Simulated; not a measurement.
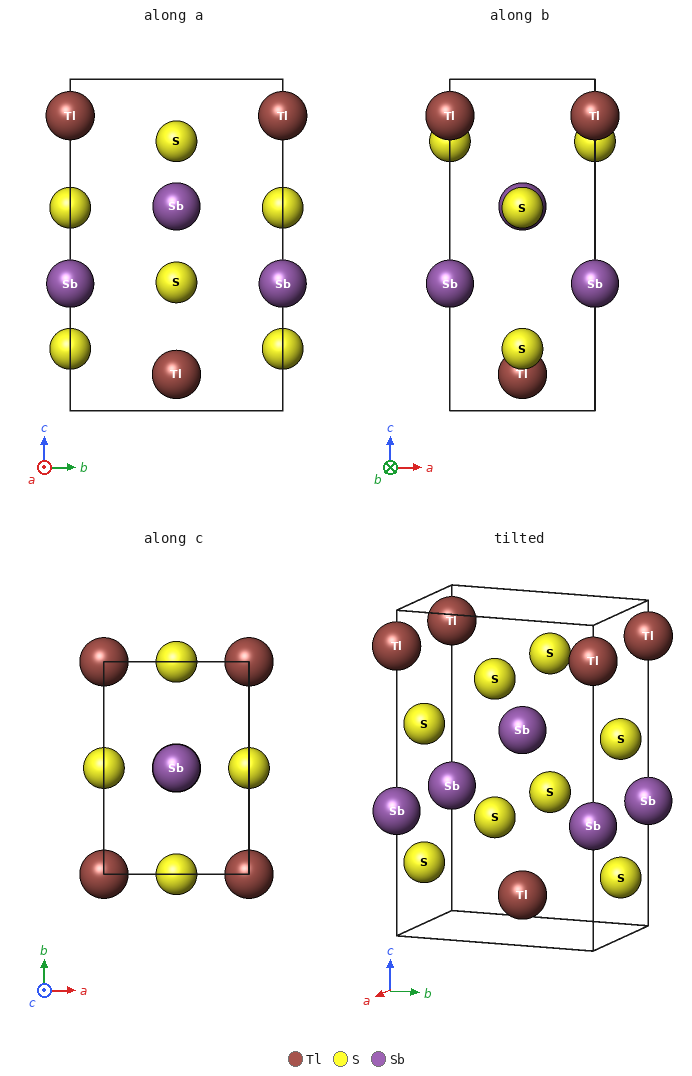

Drawn in the spheres-only manner and seen along the a axis, along the b axis, along the c axis and slightly off an axis. The conventional unit cell is drawn as a box.

Lattice parameters: a = 3.9256 Å, b = 5.7501 Å, c = 8.9720 Å, α = 90.000°, β = 90.000°, γ = 90.000°.

> Set out the cell and atoms as a CIF with its space group and independent sites, with free fractional coordinates to two decimals.

```cif
data_structure
_symmetry_space_group_name_H-M 'P m m n :1'
_symmetry_Int_Tables_number 59
_cell_length_a 3.9256
_cell_length_b 5.7501
_cell_length_c 8.9720
_cell_angle_alpha 90.000
_cell_angle_beta 90.000
_cell_angle_gamma 90.000
_cell_volume 202.52
loop_
_atom_site_label
_atom_site_type_symbol
_atom_site_symmetry_multiplicity
_atom_site_Wyckoff_symbol
_atom_site_fract_x
_atom_site_fract_y
_atom_site_fract_z
_atom_site_occupancy
Tl1 Tl 2 a 0.00 0.00 0.89 1
S1 S 2 b 0.00 0.50 0.81 1
Sb1 Sb 2 a 0.00 0.00 0.38 1
S2 S 2 b 0.00 0.50 0.39 1
```

It goes back to a structure type filled with these elements by a generator (whether the compound takes this form wasn't checked). Earlier steps of the study, as a rule a relaxation of our own, may have changed the cell and positions, so they can lie some per cent off the listed ones. It went into a calculation with the program.

Run time: the r2SCAN+rVV10 single point behind this (8 atoms in its input) took 27 s on 4 threads of Arm Neoverse V2, with a peak memory of 1.4 GiB. The command was `dft run input.yaml --threads 4 --pin off --max-ram 4608MiB --backend cpu --events-out ev --progress --plain --runs-dir out`. The host was shared, and the program was a development build.
